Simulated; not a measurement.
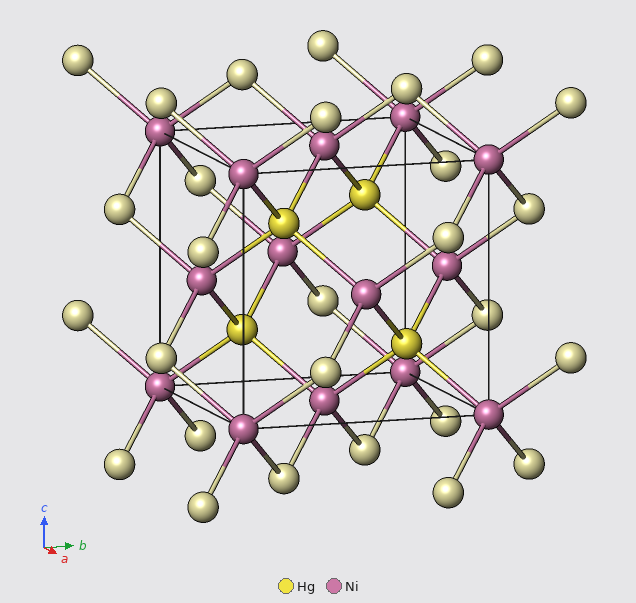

We look at a ball-and-stick model of the crystal slightly off an axis. The edges of the conventional unit cell are marked. Periodic images bonded to atoms of the box are shown as well, in fainter colours. Cell: a = 6.11 Å, b = 6.11 Å, c = 6.11 Å, α = 90.00°, β = 90.00°, γ = 90.00°.

Note that this is a generated cell, made by putting these elements into a known structure type (the compound may or may not exist in this form), and that it hasn't been relaxed. It went into a calculation with the program.

Question: What structure is drawn here?

Answer: Chemical formula NiHg. The lattice is face-centred cubic and the space group F-43m (No. 216). The prototype is zinc blende (sphalerite type). Atoms per cell: 8 (4 Ni, 4 Hg). The Hg atoms are each bonded to four Ni in a tetrahedral arrangement at about 2.6 Å. Each Ni atom is coordinated by four Hg in a tetrahedral arrangement at about 2.6 Å. The bonds build a three-dimensional framework.

Setup: DFT, PAW plane waves, LDA+U; wavefunction cutoff 420 eV, k-points about 0.30 Å⁻¹ apart, Fermi-Dirac smearing of 0.1 eV, U_eff = 2.74 eV on Ni d, collinear spins.

Question: Which atoms carry magnetic moments in this run, and how do they order?

Answer: The state reached is antiferromagnetic. Sizes: Ni 0.9 μB; net moment 0.0 μB in the run's cell of 4 atoms.

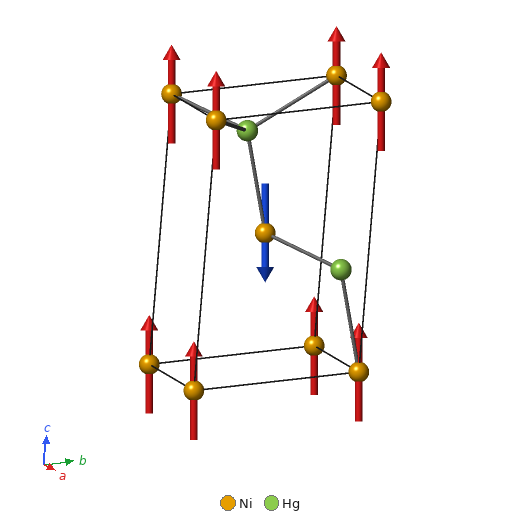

Site moments above 0.25 μB as arrows, small induced ones on non-metal atoms left out (red along the largest or up, blue against, purple across). The run's cell of 4 atoms is drawn in a reduced setting, so axes and origin can differ from the first picture.

Question: Is the electronic structure metallic or gapped?

Answer: A metal: bands cross the Fermi level.

Question: Give the Bader charge of each element.

Answer: Ni +0.16 e; Hg -0.16 e.

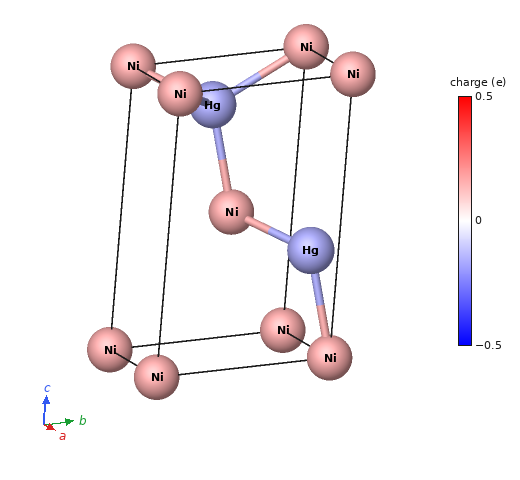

The atoms coloured by those charges. The run's cell of 4 atoms is drawn in a reduced setting, so axes and origin can differ from the first picture.

Question: Is the structure relaxed at this level of theory?

Answer: No. The largest force is 0.03 eV/Å, on Hg and Ni. The pressure is -6.9 GPa, so the cell would contract.

The run behind this (4 atoms in its input) took 3.5 min of wall time on one thread of Intel Xeon Platinum 8488C (Sapphire Rapids). The command was `dft run input.yaml --threads 1 --pin off --max-ram 2560MiB --backend cpu --events-out ev --progress --plain --runs-dir out`. The host was shared with other jobs. The program was a development build.
